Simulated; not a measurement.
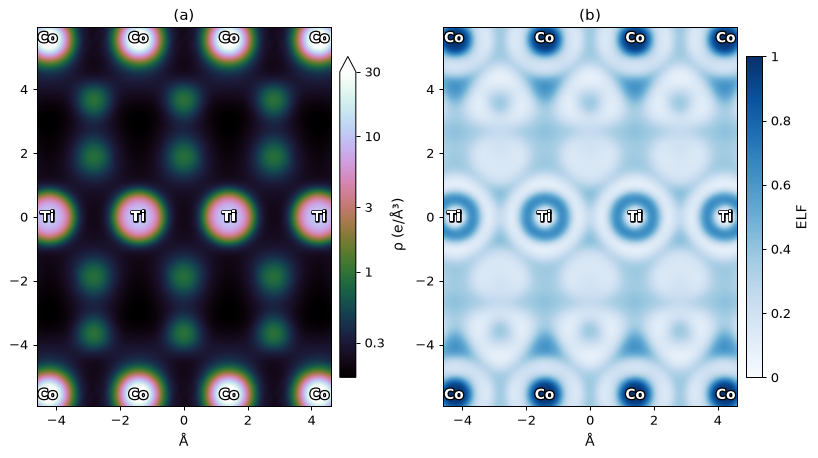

Figure. TiCo. (a) valence charge density (pseudo); (b) electron localisation function on the (100) plane of the conventional cell.

Space group R-3m; started from the CuPt (L1_1) prototype, which need not be the ambient phase; the program warned that a starting moment wasn't kept; spin-polarised, but the moments vanished.

Level of theory: DFT PBEsol, scalar-relativistic, plane waves, PAW.

Core electrons are frozen (PAW), and the valence fields are smoothed inside the atomic spheres.

**What does the map show?**

The plane passes through Co and Ti nuclei. Atoms just off the plane (Co, 0.8 Å away and Ti, 0.8 Å away) can leave unmarked features too. Co–Co (2.84 Å): ρ is about 0.24 e/Å³ halfway; the ELF is about 0.35 at the midpoint. Ti–Ti (2.84 Å): the density is about 0.22 e/Å³ at the midpoint; the ELF is about 0.25 at the midpoint (no localised pair shows between them). Between the atoms the lowest density in this plane is 0.17 e/Å³. The features right at Co and Ti lie inside the PAW spheres, where the map follows smoothed inner orbitals and isn't to be read closely.

**Metal or insulator at this level of theory?**

It has no gap at the Fermi level in this calculation.

A run of the PBEsol single point behind this (2 atoms in its input) took 3 min of wall time on one thread of AMD EPYC (Zen 3), with a peak memory of 0.72 GiB. Launch command: `dft run input.yaml --threads 1 --pin off --max-ram 2560MiB --backend cpu --events-out ev --progress --plain --runs-dir out`. The host was shared with other jobs. The program was a development build.
